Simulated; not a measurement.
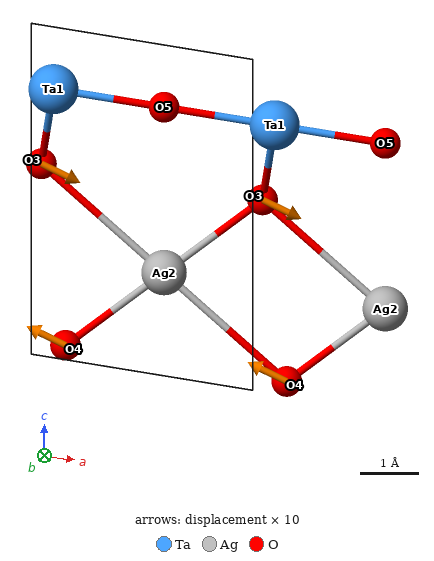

A relaxation of crystalline TaAgO₃ (built on the CsCaCl3-8 type type). The starting structure is drawn; orange arrows show the displacements (the part carried along by the change of the cell is left out), magnified 10 times.

Style: ball-and-stick. Shown: the cell of the calculation, reduced to other axes, repeated 2 × 1 × 1 with one cell outlined, along the b axis. Lengths and directions refer to the drawn axes.

These are results of an electronic-structure code, DFT, r2SCAN+rVV10, plane waves, PAW, not measurements.

The input:
```yaml
crystal:
  lattice:
    - [3.0731235956, -0.000251415, -0.0005534093]
    - [5.44145e-05, 5.7059032682, 0.3724966885]
    - [0.0006922983, 0.3739982152, 3.8559353176]
  atoms:
    - { symbol: Ta, position: [0.0019895101, 1.1879959102, 0.1000181784] }
    - { symbol: Ag, position: [0.5020008287, 0.6879731332, 0.5999614061] }
    - { symbol: O, position: [0.5020363238, 0.419630004, 1.0454377293] }
    - { symbol: O, position: [0.5019649331, 0.9563729408, 0.1545792704] }
    - { symbol: O, position: [0.0020104043, 0.1880250118, 0.6000024158] }
kpoints:
  mp_grid: { grid: [8, 4, 6] }
hamiltonian:
  xc: r2scan
  dispersion: rvv10
scf:
  occupations: { method: fermi_dirac, width: 0.03 }
relax:
  f_tol: 0.01
  cell: {}
  max_steps: 120
output:
  write_density: true
  write_potential: true
  elf: true
  volumetric_format: npy
```

Run as
```bash
dft run input.yaml --threads 2 --pin off --max-ram 2211MiB --backend cpu --events-out ev --progress --plain --runs-dir out
```

Question: Describe the change and its energy.

Answer: The largest moves relative to the cell, 0.075 Å, are those of O3 and O4. O4 goes roughly along [−3 0 1]. Ag and Ta stay in place. The volume changes by −2.2 %, with a 3.874 → 3.873 Å (0.0 %), b 3.073 → 3.061 Å (−0.4 %), c 5.718 → 5.573 Å (−2.5 %), β 99.3° → 96.1°. Some distances before and after: Ag2–O3 2.834 → 2.671 Å, Ag2–O3 (another image) 2.116 → 2.196 Å, Ta1–Ta1 3.073 → 3.061 Å, Ta1–O3 2.017 → 2.013 Å. The space group stays P2/m (No. 10). The energy falls by 5.1 meV per atom in 4 accepted moves (6 points after the start). Largest force component: 0.19 eV/Å at the start, 0.001 eV/Å at the end. Pressure: −0.15 GPa at the start and 0.01 GPa at the end. The line search rejected the trial step at point 3 of the run, counted from 0. The SCF was repeated once at an unchanged geometry on a basis and grid sized afresh for the cell, which shifted the energy by 0.1 meV per atom at most.

Time and hardware: the r2SCAN+rVV10 relaxation behind this (5 atoms in its input) took 2.3 min of wall time on 2 threads of Intel Xeon Platinum 8488C (Sapphire Rapids), with a peak memory of 0.73 GiB. The host was shared, so the time is rough. The program was a development build.
